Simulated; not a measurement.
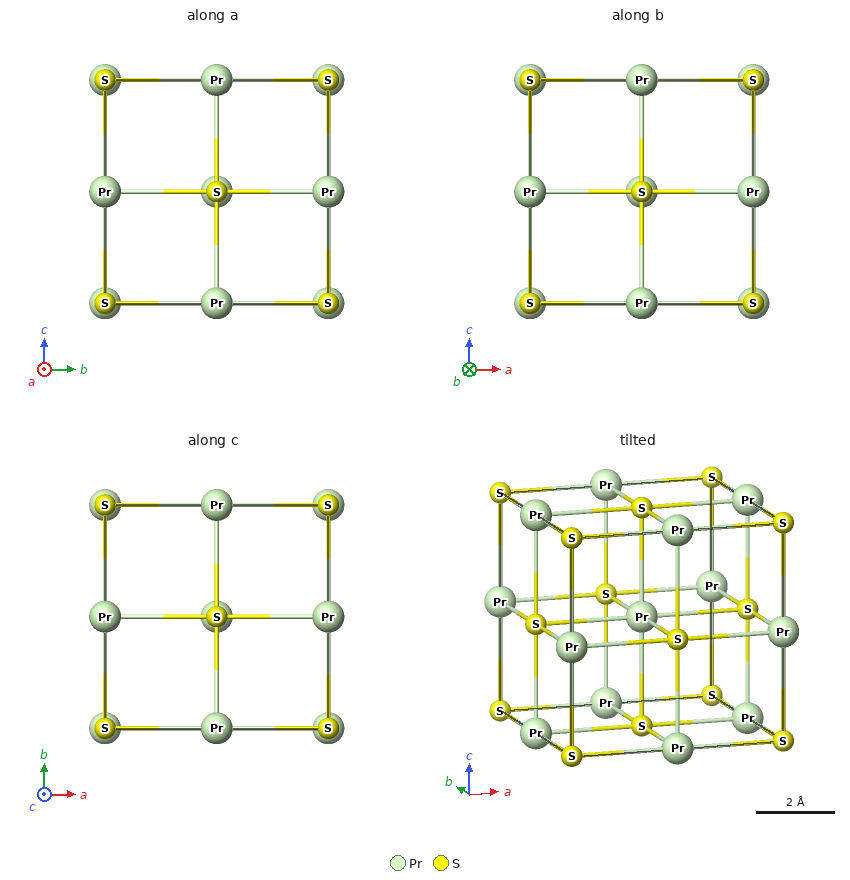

Shown here is a ball-and-stick view of the crystal, taken along the a axis, along the b axis, along the c axis and slightly off an axis. The conventional unit cell is drawn as a box.

Lattice parameters: a = 5.7742 Å, b = 5.7742 Å, c = 5.7742 Å, α = 90.000°, β = 90.000°, γ = 90.000°.

> Write down what is shown as a CIF with its space group and independent sites.

```cif
data_structure
_symmetry_space_group_name_H-M 'F m -3 m'
_symmetry_Int_Tables_number 225
_cell_length_a 5.7742
_cell_length_b 5.7742
_cell_length_c 5.7742
_cell_angle_alpha 90.000
_cell_angle_beta 90.000
_cell_angle_gamma 90.000
_cell_volume 192.52
loop_
_atom_site_label
_atom_site_type_symbol
_atom_site_symmetry_multiplicity
_atom_site_Wyckoff_symbol
_atom_site_fract_x
_atom_site_fract_y
_atom_site_fract_z
_atom_site_occupancy
Pr1 Pr 4 b 0.5000 0.0000 0.0000 1
S1 S 4 a 0.0000 0.0000 0.0000 1
```

The model was built from a structure type known for this compound. Earlier steps of the study, as a rule a relaxation of our own, may have changed the cell and positions, so they can lie some per cent off the listed ones. An electronic-structure calculation with the program was run on it.

The PBE single point behind this (4 atoms in its input) took 4.6 min on 2 threads of Arm Neoverse V1, with a peak memory of 1.3 GiB. The command was `dft run input.yaml --threads 2 --pin off --max-ram 2662MiB --backend cpu --events-out ev --progress --plain --runs-dir out`. The host was shared, so the time is rough. The program was a development build.
